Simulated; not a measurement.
**Geometry relaxation, with input and output: B3N2 (part 1 of 3)**

The run: geometry relaxation of B3N2 (5 atoms in the cell). Method and program: DFT PBE, scalar-relativistic, plane waves, PAW, no spin polarisation.

The structure was made by a generator, so it may or may not be a known phase. Figures and captions count atoms from 1; the log counts them from 0 in places.

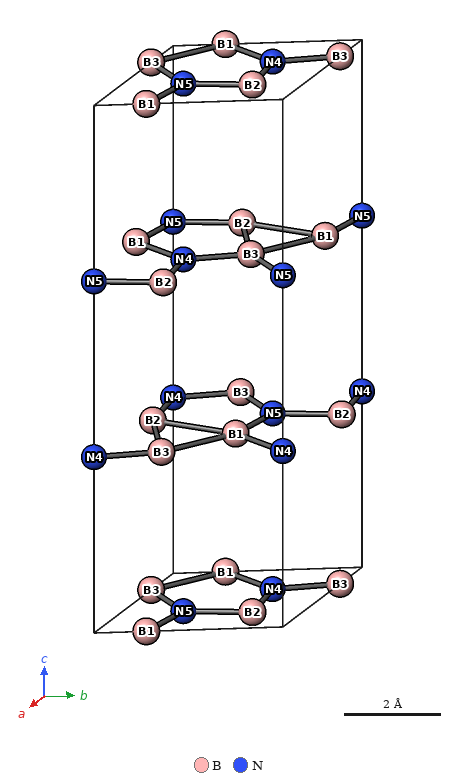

The starting structure (ball-and-stick view of the cell 3 times as large as that of the calculation, set on its symmetry axes, seen at an oblique angle; atoms are numbered from 1 in the order of the input). An atom can appear more than once, as a periodic image.

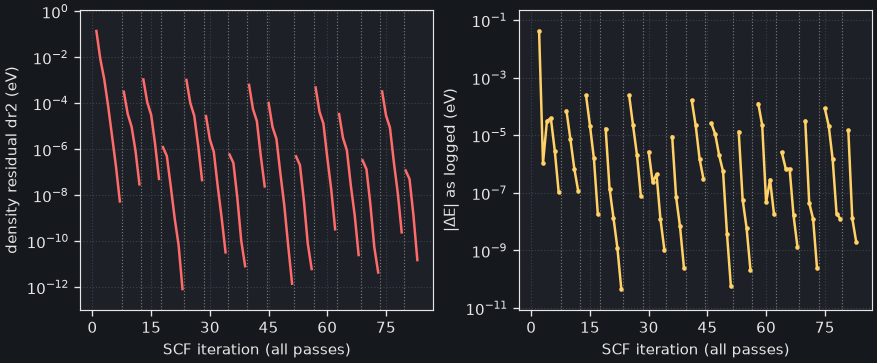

Convergence of the self-consistent field: density residual dr2 and size of the energy change against the SCF iteration. The dotted lines part the SCF passes of the relaxation: geometry steps, rejected trials and re-solves on a re-selected basis. The 15 passes take 4 to 7 iterations each, 83 in all.

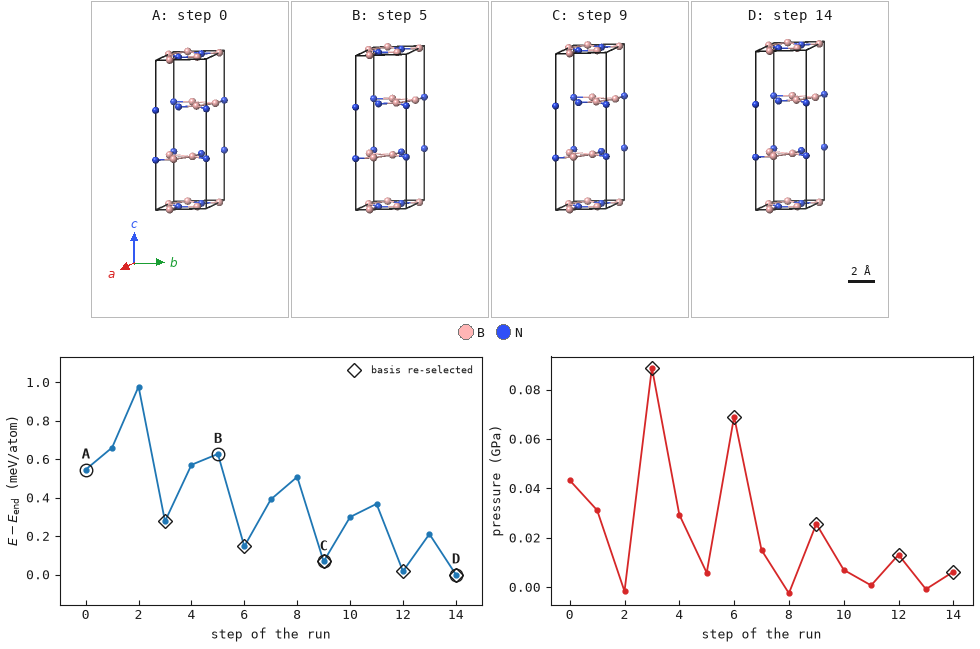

Frames of the relaxation (ball-and-stick view of the cell 3 times as large as that of the calculation, set on its symmetry axes, seen slightly off an axis) above the curves, on which the letters mark them (the first geometry is step 0 here and step 1 in the log).

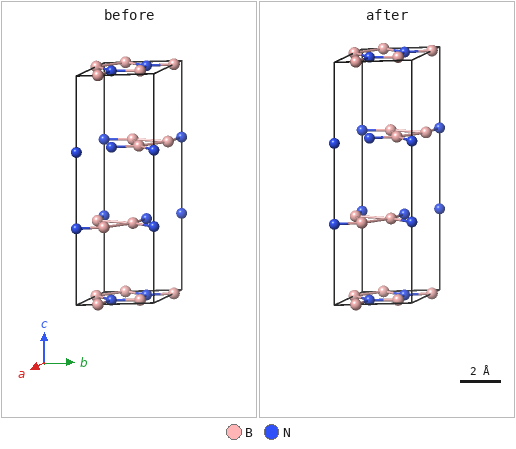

Before (left) and after (right) the relaxation, at one scale (ball-and-stick view of the cell 3 times as large as that of the calculation, set on its symmetry axes, seen slightly off an axis). After 9 geometry steps the energy has fallen by 0.3 meV per atom. The largest force component goes from 0.0029 to 0.00031 eV/Å. The pressure goes from 0.04 to 0.01 GPa. 4 further SCFs at an unchanged geometry re-selected the plane-wave basis for the new cell. The atoms keep their places relative to the cell (all moves are under 0.005 Å). The drawn cell changes as follows: a = b 3.967 → 3.966 Å (0.0 %), c 11.756 → 12.457 Å (+6.0 %); the volume changes by +5.9 %. The space group stays R32 (No. 155). The energy change given includes the shifts at the re-selections in mid-walk, which come without any move. A last SCF at the same geometry on a re-selected plane-wave basis shifts the energy by −0.2 meV per atom. (Atoms are counted from 1 in the order of the input.)

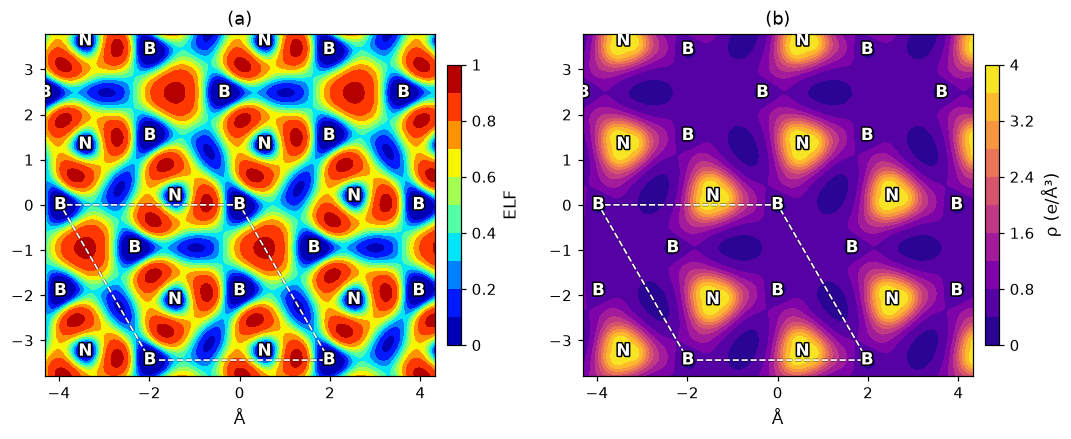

(a) ELF; (b) valence pseudo-density on the (001) plane of the conventional cell. The section cuts through B and N sites. Away from the nuclei the density in this plane falls to 0.25 e/Å³ at its lowest. The fields are those of the smooth PAW valence density.

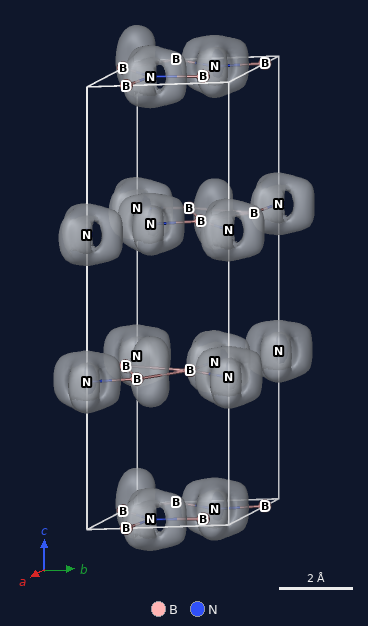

Isosurface of the electron localisation function at 0.75 (grey), seen slightly off an axis. Core shells and regions of very low density are left out. Sticks mark near contacts. The outline is the cell set on symmetry axes. Values along some short contacts: B–B (1.90 Å): the ELF peaks at about 0.80 between the atoms (a covalent bond).

The input and output of the run follow.

## Input
```yaml
crystal:
  lattice:
    - [1.9833980073, 1.1451153734, 3.9188230086]
    - [-1.9833980073, 1.1451153734, 3.9188230086]
    - [0.0, -2.2902307469, 3.9188230086]
  atoms:
    - { symbol: B, position: [0.0, 0.2770450144, 0.7229549856] }
    - { symbol: B, position: [0.7229549856, 0.0, 0.2770450144] }
    - { symbol: B, position: [0.2770450144, 0.7229549856, 0.0] }
    - { symbol: "N", position: [0.3334493516, 0.3334493516, 0.3334493516] }
    - { symbol: "N", position: [0.6665506484, 0.6665506484, 0.6665506484] }
basis:
  ecutwfc: 420
kpoints:
  mp_grid: { grid: [12, 12, 12] }
hamiltonian:
  xc: pbe
scf:
  occupations: { method: gaussian, width: 0.1 }
output:
  forces: true
  stress: true
  eigenvalues: true
  write_density: true
  write_potential: true
  elf: true
  volumetric_format: npy
relax:
  adjacent_minimum: "off"
  f_tol: 0.01
  max_steps: 80
  cell: { stress_tol: 0.05 }
```

Run as:
```bash
dft run input.yaml --threads 1 --pin off --max-ram 2560MiB --backend cpu --events-out ev --progress --plain --runs-dir out
```

## Output
```
Engine: dft, x86_64-unknown-linux-gnu
Pseudopotentials: kind: paw
Pseudopotential: B, paw, valence charge 3, recommended cutoff 420 eV (normal), B.paw
Pseudopotential: N, paw, valence charge 5, recommended cutoff 420 eV (normal), N.paw
Functional definition: PBE
  parameter kappa = 0.804
  parameter beta = 0.06672455060314922
  exchange = pbe_x(kappa = kappa, mu = beta*pi^2/3)
  correlation = pbe_c(beta = beta)
Crystal: 5 atoms, lattice volume = 53.403 Å³
Basis set: ecut = 420 eV, 1039 PW (Γ), exchange–correlation on 64×64×64 points (8 copies of the dense FFT grid, shifted against one another)
Bands: 15, of which v1, the nominal top of the filled ones, is band 10 counted from 1 (9 counted from 0)
Symmetry: 6 space group operations
Space group: R32 (ITA 155), of the structure as read, at distance tolerance 3.8e-5 Å
k-points: 189 of 1728 (time reversal used)
Non-local potential: B, projectors of the file, l = 0: 2, l = 1: 2, l = 2: 1
Non-local potential: N, projectors of the file, l = 0: 2, l = 1: 2, l = 2: 1
PAW form: soft (Blöchl's): semilocal exchange-correlation on the pseudo side does not see the compensation charge
PAW one-centre angular grid: B, 110 points (default); XC on 64 Gauss nodes
PAW one-centre angular grid: N, 110 points (default); XC on 64 Gauss nodes
Initial density: superposition of atomic densities (neutral atoms: chi_scale 0, normalization atom), corrected by the library's trained network
Initial wavefunctions: pseudopotential atomic-orbital guess
Functional: x = pbe(κ = 0.804, μ = 0.2195149727645171), c = pbe(β = 0.06672455060314922)
SCF iter   1: F=—  HF=-1237.193169 eV  |F-HF|=—  |Δ(HF+E_count)|=         —  Δρ=1.68e-2  dr2=1.38e-1  ethr=1.77e-3  ⟨swp⟩=6.3  Hψ=16859  notcnv=0
preconditioner: auto → LDOS  [metal: Δε(μ)=0.020 eV  Ē_g=13.464 eV  σ=0.100 eV  W_gap=0.11  n_scr=14 (ndim 8)  ℏωp=22.1 eV  f_vac=0.121  D(μ)=1.11/eV (n_scr^D=8)  β→1.0]
SCF iter   2: F=—  HF=-1237.151380 eV  |F-HF|=—  |Δ(HF+E_count)|=   4.18e-2  Δρ=4.83e-3  dr2=8.38e-3  ethr=7.26e-4  ⟨swp⟩=2.9  Hψ=6926  notcnv=0  defer=198
SCF iter   3: F=—  HF=-1237.151379 eV  |F-HF|=—  |Δ(HF+E_count)|=   1.09e-6  Δρ=1.48e-3  dr2=1.12e-3  ethr=4.41e-5  ⟨swp⟩=2.0  Hψ=5182  notcnv=0  defer=198
SCF iter   4: F=—  HF=-1237.151348 eV  |F-HF|=—  |Δ(HF+E_count)|=   3.10e-5  Δρ=3.79e-4  dr2=7.58e-5  ethr=5.89e-6  ⟨swp⟩=2.0  Hψ=4219  notcnv=0  defer=198
SCF iter   5: F=—  HF=-1237.151388 eV  |F-HF|=—  |Δ(HF+E_count)|=   3.98e-5  Δρ=7.79e-5  dr2=3.75e-6  ethr=3.99e-7  ⟨swp⟩=2.6  Hψ=4290  notcnv=0  defer=198
SCF iter   6: F=—  HF=-1237.151391 eV  |F-HF|=—  |Δ(HF+E_count)|=   2.95e-6  Δρ=1.73e-5  dr2=1.79e-7  ethr=1.97e-8  ⟨swp⟩=2.5  Hψ=4280  notcnv=0  defer=198
SCF iter   7: F=-1237.151391 eV  HF=-1237.151391 eV  |F-HF|=1.43e-9  |Δ(HF+E_count)|=   1.07e-7  Δρ=3.15e-6  dr2=5.29e-9  ethr=5.26e-10  ⟨swp⟩=13.4  Hψ=20092  notcnv=0
SCF 1 converged in 7 iterations: F = -1237.151391 eV  dr2 = 5.29e-9
  greatest PAW one-centre occupation: 0.802 electrons in one spin orbital (limit 2), on the N atom at site 4 (counted from 0), in its partial waves of l = 0
relax step   1: F+E_penalty+E_count = -1237.15139114 eV  Δ(F+E_penalty+E_count) = +0.000e0 eV  max|allowed force component| = 2.941e-3 eV/Å  Δτ_max = 0.0000 Å  P = +0.043 GPa  Ω = 53.403 Å³  (7 SCF iters, dr2 threshold 1.00e-7 eV, accepted)
Crystal: 5 atoms, lattice volume = 53.738 Å³
Initial density: handed on by an earlier stage of this run
Initial wavefunctions: those handed on with the density
iter 1 solved again at ethr=2.39e-6 eV; its pass at ethr=3.10e-3 eV (dr2=4.54e-4 eV) is discarded
SCF iter   1: F=—  HF=-1237.150881 eV  |F-HF|=—  |Δ(HF+E_count)|=         —  Δρ=5.94e-4  dr2=3.15e-4  ethr=2.39e-6  ⟨swp⟩=2.6  Hψ=21146  notcnv=0
preconditioner: auto → LDOS  [metal: Δε(μ)=0.012 eV  Ē_g=13.553 eV  σ=0.100 eV  W_gap=0.07  n_scr=14 (ndim 8)  ℏωp=22.1 eV  f_vac=0.127  D(μ)=1.17/eV (n_scr^D=8)  β→1.0]
SCF iter   2: F=—  HF=-1237.150811 eV  |F-HF|=—  |Δ(HF+E_count)|=   6.99e-5  Δρ=3.06e-4  dr2=3.45e-5  ethr=1.66e-6  ⟨swp⟩=2.0  Hψ=4446  notcnv=0
SCF iter   3: F=—  HF=-1237.150819 eV  |F-HF|=—  |Δ(HF+E_count)|=   7.19e-6  Δρ=1.37e-4  dr2=9.37e-6  ethr=1.82e-7  ⟨swp⟩=2.0  Hψ=4467  notcnv=0
SCF iter   4: F=—  HF=-1237.150818 eV  |F-HF|=—  |Δ(HF+E_count)|=   6.89e-7  Δρ=3.11e-5  dr2=8.34e-7  ethr=4.93e-8  ⟨swp⟩=2.9  Hψ=4763  notcnv=0
SCF iter   5: F=-1237.150818 eV  HF=-1237.150818 eV  |F-HF|=8.46e-10  |Δ(HF+E_count)|=   1.15e-7  Δρ=6.01e-6  dr2=2.93e-8  ethr=9.74e-10  ⟨swp⟩=9.7  Hψ=20482  notcnv=0
SCF 2 converged in 5 iterations: F = -1237.150818 eV  dr2 = 2.93e-8
relax step   2: F+E_penalty+E_count = -1237.15081773 eV  Δ(F+E_penalty+E_count) = +5.734e-4 eV  max|allowed force component| = 1.497e-3 eV/Å  Δτ_max = 0.0003 Å  P = +0.031 GPa  Ω = 53.738 Å³  energy of the carried Pulay correction = -1.055e-3 eV  (5 SCF iters, dr2 threshold 1.85e-7 eV, accepted)
Crystal: 5 atoms, lattice volume = 54.354 Å³
Basis set: ecut = 420 eV, 1075 PW (Γ), exchange–correlation on 64×64×64 points (8 copies of the dense FFT grid, shifted against one another)
iter 1 solved again at ethr=5.65e-6 eV; its pass at ethr=3.10e-3 eV (dr2=1.07e-3 eV) is discarded
SCF iter   1: F=—  HF=-1237.149454 eV  |F-HF|=—  |Δ(HF+E_count)|=         —  Δρ=1.08e-3  dr2=1.08e-3  ethr=5.65e-6  ⟨swp⟩=2.3  Hψ=22511  notcnv=0
preconditioner: auto → LDOS  [metal: Δε(μ)=0.006 eV  Ē_g=13.533 eV  σ=0.100 eV  W_gap=0.04  n_scr=14 (ndim 8)  ℏωp=22.0 eV  f_vac=0.146  D(μ)=1.21/eV (n_scr^D=8)  β→1.0]
SCF iter   2: F=—  HF=-1237.149212 eV  |F-HF|=—  |Δ(HF+E_count)|=   2.42e-4  Δρ=5.46e-4  dr2=1.09e-4  ethr=5.65e-6  ⟨swp⟩=2.0  Hψ=4389  notcnv=0
SCF iter   3: F=—  HF=-1237.149234 eV  |F-HF|=—  |Δ(HF+E_count)|=   2.14e-5  Δρ=2.46e-4  dr2=3.06e-5  ethr=5.76e-7  ⟨swp⟩=2.0  Hψ=4459  notcnv=0
SCF iter   4: F=—  HF=-1237.149232 eV  |F-HF|=—  |Δ(HF+E_count)|=   1.58e-6  Δρ=4.07e-5  dr2=1.65e-6  ethr=1.61e-7  ⟨swp⟩=2.7  Hψ=4891  notcnv=0
SCF iter   5: F=-1237.149232 eV  HF=-1237.149232 eV  |F-HF|=3.04e-8  |Δ(HF+E_count)|=   1.86e-8  Δρ=8.07e-6  dr2=5.04e-8  ethr=4.09e-10  ⟨swp⟩=7.7  Hψ=20791  notcnv=0
SCF 3 converged in 5 iterations: F = -1237.149232 eV  dr2 = 5.04e-8
relax step   3: F+E_penalty+E_count = -1237.14923218 eV  Δ(F+E_penalty+E_count) = +1.586e-3 eV  max|allowed force component| = 6.461e-4 eV/Å  Δτ_max = 0.0004 Å  P = -0.002 GPa  Ω = 54.354 Å³  energy of the carried Pulay correction = -2.982e-3 eV  (5 SCF iters, dr2 threshold 7.77e-8 eV, accepted)
Initial wavefunctions: pseudopotential atomic-orbital guess (no wavefunctions were taken with the density)
iter 1 solved again at ethr=3.07e-8 eV; its pass at ethr=3.10e-3 eV (dr2=5.83e-6 eV) is discarded
SCF iter   1: F=—  HF=-1237.152720 eV  |F-HF|=—  |Δ(HF+E_count)|=         —  Δρ=1.30e-4  dr2=1.22e-6  ethr=3.07e-8  ⟨swp⟩=3.7  Hψ=26059  notcnv=0
preconditioner: auto → LDOS  [metal: Δε(μ)=0.003 eV  Ē_g=13.544 eV  σ=0.100 eV  W_gap=0.02  n_scr=14 (ndim 8)  ℏωp=22.0 eV  f_vac=0.139  D(μ)=1.22/eV (n_scr^D=8)  β→1.0]
SCF iter   2: F=—  HF=-1237.152737 eV  |F-HF|=—  |Δ(HF+E_count)|=   1.69e-5  Δρ=3.47e-5  dr2=5.03e-7  ethr=6.42e-9  ⟨swp⟩=2.0  Hψ=4629  notcnv=0
SCF iter   3: F=—  HF=-1237.152737 eV  |F-HF|=—  |Δ(HF+E_count)|=   1.42e-7  Δρ=9.01e-6  dr2=2.41e-8  ethr=2.64e-9  ⟨swp⟩=2.0  Hψ=4499  notcnv=0
SCF iter   4: F=—  HF=-1237.152737 eV  |F-HF|=—  |Δ(HF+E_count)|=   1.36e-8  Δρ=1.49e-6  dr2=9.81e-10  ethr=1.27e-10  ⟨swp⟩=2.3  Hψ=4452  notcnv=0
SCF iter   5: F=—  HF=-1237.152737 eV  |F-HF|=—  |Δ(HF+E_count)|=   1.24e-9  Δρ=2.92e-7  dr2=6.78e-11  ethr=5.16e-12  ⟨swp⟩=2.3  Hψ=4437  notcnv=0
SCF iter   6: F=-1237.152737 eV  HF=-1237.152737 eV  |F-HF|=4.55e-13  |Δ(HF+E_count)|=  4.59e-11  Δρ=3.76e-8  dr2=8.17e-13  ethr=1.00e-12  ⟨swp⟩=6.4  Hψ=12258  notcnv=0
SCF 4 converged in 6 iterations: F = -1237.152737 eV  dr2 = 8.17e-13
relax step   4: F+E_penalty+E_count = -1237.15273703 eV  Δ(F+E_penalty+E_count) = -3.505e-3 eV  max|allowed force component| = 6.639e-4 eV/Å  Δτ_max = 0.0000 Å  P = +0.089 GPa  Ω = 54.354 Å³  stress off target by 1.75e-1 GPa  SCF on the basis re-selected at this cell (its energy is not comparable with the rows above)  (6 SCF iters)
basis re-selected at this cell: Δ(F+E_penalty+E_count) = -3.505e-3 eV, ΔP = +0.091 GPa vs the last step (what re-selecting the basis moved, of the pressure what is left beyond the Pulay correction that the steps carried, after the strain that the cell walked since its last selection, with what the two solves' SCF thresholds leave and, on support functions, any second-order correction that the steps lacked; it is no measure of the basis error at this ecutwfc). This SCF's stress stands 1.75e-1 GPa from its target on what of the cell is left free (relax.cell.stress_tol is 5.00e-2 GPa) and its largest allowed force component is 6.64e-4 eV/Å (relax.f_tol is 1.00e-2 eV/Å): not within both, so this SCF does not close the relaxation
Crystal: 5 atoms, lattice volume = 54.955 Å³
iter 1 solved again at ethr=5.52e-6 eV; its pass at ethr=3.10e-3 eV (dr2=1.05e-3 eV) is discarded
```

The PBE cell relaxation behind this (5 atoms in its input) needed 9.3 min of wall time on one thread of Intel Xeon at 2.5 GHz (Skylake/Cascade Lake), with a peak memory of 0.56 GiB. The host was shared, so the time is rough. The program was a development build.
